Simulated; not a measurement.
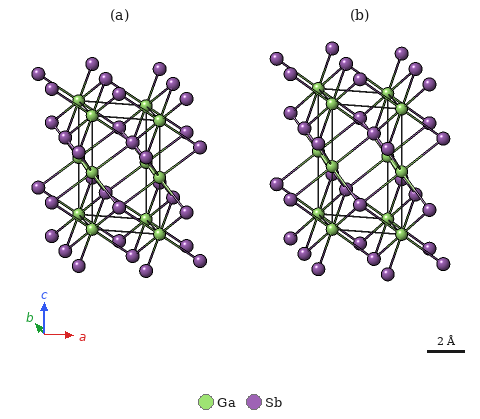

The structure of crystalline GaSb (built on the NiAs type) before (left) and after (right) a relaxation, at one scale.

A ball-and-stick model of the cell of the calculation, seen slightly off an axis.

Level of theory: DFT, PBE, plane waves, PAW.

Input
```yaml
crystal:
  lattice:
    - [3.90511908, 0.0, 0.0]
    - [-1.95255954, 3.3819323281, 0.0]
    - [0.0, 0.0, 6.3653441004]
  atoms:
    - { symbol: Ga, position: [0.0, 0.0, 0.0] }
    - { symbol: Ga, position: [0.0, 0.0, 0.5] }
    - { symbol: Sb, position: [0.3333333333, 0.6666666667, 0.25] }
    - { symbol: Sb, position: [0.6666666667, 0.3333333333, 0.75] }
kpoints:
  mp_grid: { grid: [12, 12, 4] }
hamiltonian:
  xc: pbe
scf:
  occupations: { method: fermi_dirac, width: 0.02 }
relax:
  f_tol: 0.005
  cell: {}
```

Command:
```bash
dft run input.yaml --threads 2 --pin off --max-ram 2211MiB --backend cpu --events-out ev --progress --plain --runs-dir out
```

**Summarise the run.**

Over 10 accepted moves (14 points after the start) the energy falls by 0.536 eV per cell of the calculation. All forces vanish by symmetry, so only the cell relaxes. Pressure: 12.94 GPa at the start and −0.02 GPa at the end. The line search rejected the trial steps at points 8, 9 of the run, counted from 0. The SCF was repeated twice at an unchanged geometry on a basis and grid sized afresh for the cell, which shifted the energy by 5.2 meV per cell of the calculation at most. The atoms keep their places relative to the cell (all moves are under 0.005 Å). The drawn cell changes as follows: a = b 3.905 → 4.022 Å (+3.0 %), c 6.365 → 7.030 Å (+10.4 %); the volume changes by +17.1 %. Some distances before and after: Ga1–Sb3 2.760 → 2.912 Å. Among the angles between lasting bonds that change: Ga1–Sb3–Ga2 70.4° → 74.2°, Sb3–Ga1–Sb3 90.1° → 87.3°, Ga1–Sb3–Ga1 90.1° → 87.3°. The space group stays P6_3/mmc (No. 194).

Run time: the PBE relaxation behind this (4 atoms in its input) took 50 s on 2 threads of Arm Neoverse V2, with a peak memory of 0.47 GiB. The host was shared, so the time is rough. The program was a development build.
